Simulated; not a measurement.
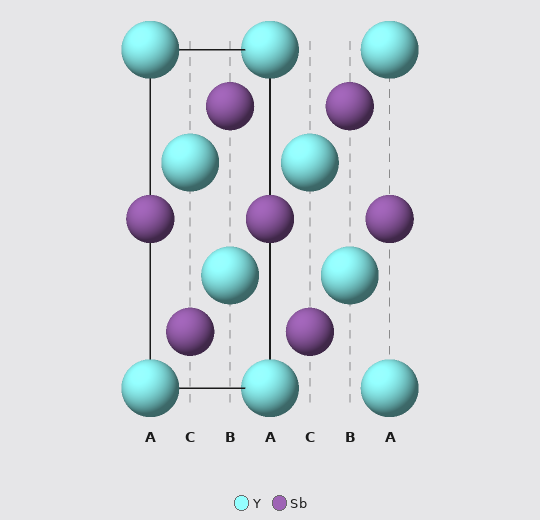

Projection along an edge of the hexagonal mesh, stacking direction [111] upwards. The dashed lines mark the three columns A (0, 0), B (1/3, 2/3) and C (2/3, 1/3). The box is the hexagonal cell of the face-centred cubic lattice. The sequence starts with the first layer at or above the cell's origin.

The compound is YSb (space group Fm-3m, No. 225), taken as the input geometry of an electronic-structure calculation (not necessarily at equilibrium); the starting structure was generated, so it need not be a known form of this composition.

Question: Give the sequence of layers in one repeat, with element and column.

Answer: Y(A) – Sb(C) – Y(B) – Sb(A) – Y(C) – Sb(B) (six layers in 10.76 Å).

Question: How are the Sb layers alone stacked?

Answer: Sb layers alone: CAB, the cubic close-packed type.

Question: Which positions between or in the Sb layers do the other atoms fill?

Answer: Y: three octahedral sites in each hexagonal cell.

Heights of the layers:

| layer | atoms (column) | height (Å) | to next (Å) |
| --- | --- | --- | --- |
| 1 | Y(A) | 0.00 | 1.79 |
| 2 | Sb(C) | 1.79 | 1.79 |
| 3 | Y(B) | 3.58 | 1.79 |
| 4 | Sb(A) | 5.38 | 1.79 |
| 5 | Y(C) | 7.17 | 1.79 |
| 6 | Sb(B) | 8.96 | 1.79 |

Timing: the HSE06 single point behind this (2 atoms in its input) took 52 s (wall time) on 4 threads (processor not recorded). Command: `dft run input.yaml --threads 4 --pin off --max-ram 3686MiB --backend cpu --events-out ev --progress --plain --runs-dir out`. The program was a development build.
